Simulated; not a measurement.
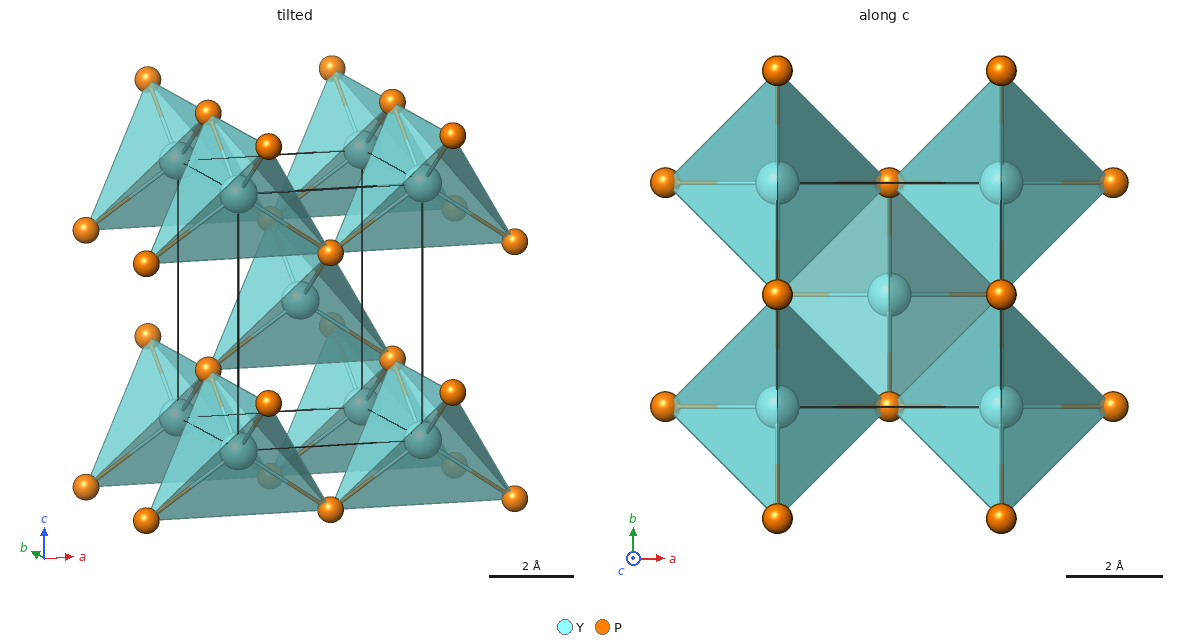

Crystal structure, polyhedral style, seen slightly off an axis and along the c axis. One conventional unit cell is framed, with atoms on its boundary repeated. A few atoms beyond the faces are included.

YP, space group I-4m2 (No. 119), a = 4.668 Å, b = 4.668 Å, c = 6.290 Å, α = 90.00°, β = 90.00°, γ = 90.00°. The initial geometry was a structure type filled with these elements by a generator (whether the compound takes this form wasn't checked). The cell was then strained or its atoms displaced on purpose. It was run through an electronic-structure code as a DFT input.

This one geometry was computed with an electronic-structure code (DFT, plane waves, PAW) at three levels of theory: PBE, HSE06 and r2SCAN. It was relaxed with r2SCAN and then strained.

How does the band gap change with the level of theory?

PBE: a gap of 1.59 eV, direct; r2SCAN: a gap of 1.88 eV, direct; HSE06: a gap of 2.31 eV, direct.

Collect the results in a table.

| level | cutoff (eV) | k-mesh of the run's cell | gap (eV) | pressure (GPa) |
| --- | --- | --- | --- | --- |
| PBE | 420 | 8×8×8 | 1.59 | -4.6 |
| HSE06 | 420 | 6×6×6 | 2.31 | -5.0 |
| r2SCAN | 500 | 8×8×8 | 1.88 | -4.8 |

Gaps are taken on the k-mesh, the band path or extra points of each run.

Wall time of the runs with 2 atoms in the input: PBE single point, 1.9 s; r2SCAN single point, 4.3 s; HSE06 single point, 45 s. They ran on 4 threads (processor not recorded). The times give a sense of scale, and aren't a controlled comparison. The program was a development build.
